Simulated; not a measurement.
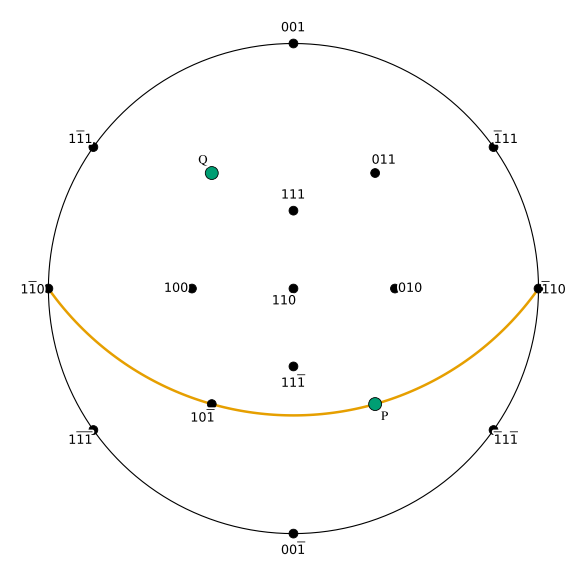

Stereographic projection of plane normals (upper hemisphere) centred on (1 1 0). Crystal: KF, the input geometry of an electronic-structure calculation (not necessarily at equilibrium); the starting structure was generated, so it need not be a known form of this composition. All values are computed from the atomic coordinates in the standard setting (tolerance 0.002 Å).

a = 5.871 Å, b = 5.871 Å, c = 5.871 Å, α = 90.00°, β = 90.00°, γ = 90.00°.

Q: Index the poles marked P, Q.

A: P is (0 1 −1), 60.0° from the centre; Q is (1 0 1), 60.0° from the centre.

Q: Which zone does the coloured great circle trace?

A: The zone [1 1 1]: its poles satisfy h + k + l = 0.

Q: What is the angle between the normals of (−1 1 1) and (1 1 1), and what are their d_hkl = 1/|g|?

A: 70.5°; d = 3.390 Å and 3.390 Å.

Timing: the PBE single point behind this (2 atoms in its input) took 0.47 s on 4 threads of Arm Neoverse V2. The host was shared with other jobs. The program was a development build.
